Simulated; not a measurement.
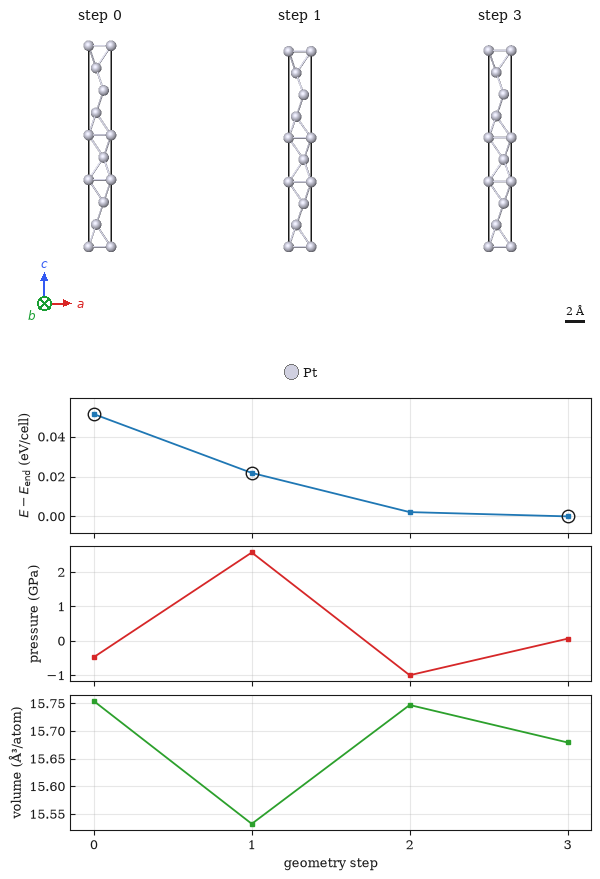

Frames of a relaxation of a crystal of Pt (a generated structure, set up in P-3m1), marked on the history of the run. The picture is a ball-and-stick view of the cell of the calculation, seen along the b axis.

Case: stacking ABCACABCB.

These are results of an electronic-structure code, DFT PBE, scalar-relativistic, plane waves, PAW, not measurements.

The input:
```yaml
crystal:
  lattice:
    - [2.7588687708, 0.0, 0.0]
    - [-1.3794343854, 2.3892504412, 0.0]
    - [0.0, 0.0, 21.5102516872]
  atoms:
    - { symbol: Pt, position: [0.0, 0.0, 0.0] }
    - { symbol: Pt, position: [0.3333333333, 0.6666666667, 0.1111111111] }
    - { symbol: Pt, position: [0.6666666667, 0.3333333333, 0.2222222222] }
    - { symbol: Pt, position: [0.0, 0.0, 0.3333333333] }
    - { symbol: Pt, position: [0.6666666667, 0.3333333333, 0.4444444444] }
    - { symbol: Pt, position: [0.0, 0.0, 0.5555555556] }
    - { symbol: Pt, position: [0.3333333333, 0.6666666667, 0.6666666667] }
    - { symbol: Pt, position: [0.6666666667, 0.3333333333, 0.7777777778] }
    - { symbol: Pt, position: [0.3333333333, 0.6666666667, 0.8888888889] }
basis:
  ecutwfc: 420
kpoints:
  mp_grid: { grid: [18, 18, 3] }
hamiltonian:
  xc: pbe
scf:
  occupations: { method: gaussian, width: 0.1 }
output:
  forces: true
  stress: true
  eigenvalues: true
  populations: true
relax:
  adjacent_minimum: "off"
  f_tol: 0.01
  max_steps: 45
  cell: { stress_tol: 0.05 }
```

Launched with:
```bash
dft run input.yaml --threads 1 --pin off --max-ram 2560MiB --backend cpu --events-out ev --progress --plain --runs-dir out
```

What happens along the run?

The run was cut off at its time limit before it had confirmed the relaxation, so the last structure need not be the relaxed one. The largest moves relative to the cell, 0.018 Å, are those of Pt3 and Pt6. Pt3 goes along −c. The drawn cell changes as follows: a = b 2.759 → 2.786 Å (+1.0 %), c 21.510 → 20.989 Å (−2.4 %); the volume changes by −0.5 %. Some distances before and after: Pt2–Pt3 2.872 → 2.812 Å, Pt1–Pt2 2.872 → 2.836 Å, Pt1–Pt1 2.759 → 2.786 Å, Pt4–Pt5 2.872 → 2.858 Å. The space group stays P-3m1 (No. 164). The energy falls by 51.3 meV per cell of the calculation in 3 geometry steps. The largest force component goes from 0.14 to 0.014 eV/Å. Pressure: −0.47 GPa at the start and 0.06 GPa at the end. The run took 13 min on 1 thread of Intel(R) Xeon(R) Processor @ 2.50GHz (Skylake/Cascade Lake), with other jobs on the host, peak memory 1.1 GiB. From step 0 to 1: Pt atoms move most (0.05 Å), volume −1.4 %, energy −29.5 meV per cell of the calculation. From step 1 to 3: Pt atoms move most (0.03 Å), volume +0.9 %, energy −21.8 meV per cell of the calculation.

| step | E − E(0), meV/atom | largest force component, eV/Å | pressure, GPa | volume, Å³/atom |
| --- | --- | --- | --- | --- |
| 0 | 0.00 | 0.1364 | -0.47 | 15.754 |
| 1 | -3.28 | 0.2714 | 2.57 | 15.532 |
| 2 | -5.46 | 0.0118 | -1.00 | 15.747 |
| 3 | -5.70 | 0.0142 | 0.06 | 15.679 |
